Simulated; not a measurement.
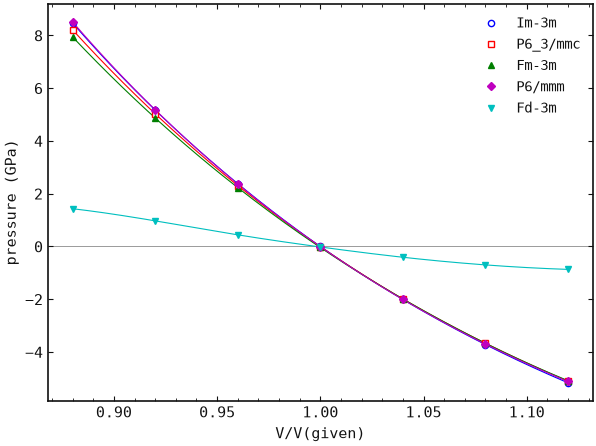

The figure shows the pressure against V/V(given), with one curve for each structure, for Sc.

Calculation: plane-wave DFT, scalar-relativistic PAW made under PBE with cores redone for the functional, no dispersion; the given relaxed cell is scaled uniformly, energy at zero smearing counts from the unscaled cell, pressure at the given Fermi-Dirac smearing is positive in compression. Level: r2SCAN, no spin polarisation.

- wave cutoff: 500 eV
- smearing width: 0.1 eV

Settings that differ: Im-3m: k mesh 14×14×14; P6_3/mmc: k mesh 12×12×4; Fm-3m: k mesh 13×13×13; P6/mmm: k mesh 8×8×11; Fd-3m: k mesh 10×10×10; V(given) differs: Im-3m 25.15 Å³/atom, P6_3/mmc 25.08 Å³/atom, Fm-3m 25.19 Å³/atom, P6/mmm 24.73 Å³/atom, Fd-3m 32.11 Å³/atom.

**For Im-3m: read off the course of the pressure.**

It falls from 8.47 GPa at V/V(given) 0.88 to −5.17 GPa at 1.12, and changes sign near 1.00.

**For P6_3/mmc: what does the pressure do across the range?**

It falls from 8.21 GPa at V/V(given) 0.88 to −5.11 GPa at 1.12, and changes sign near 1.00.

**For Fm-3m: how does the pressure vary with V/V(given)?**

It falls from 7.94 GPa at V/V(given) 0.88 to −5.09 GPa at 1.12, and changes sign near 1.00.

Run times: 35 timed runs behind this (r2SCAN equation of state) needed 3.3 to 47 s of wall time each (median 13 s), on one thread of Intel Xeon Platinum 8259CL (Skylake/Cascade Lake). Launch command: `dft run input.yaml --threads 1 --pin off --max-ram 3584MiB --backend cpu --events-out ev --progress --plain --runs-dir out`. The hosts were shared, and the program was a development build.
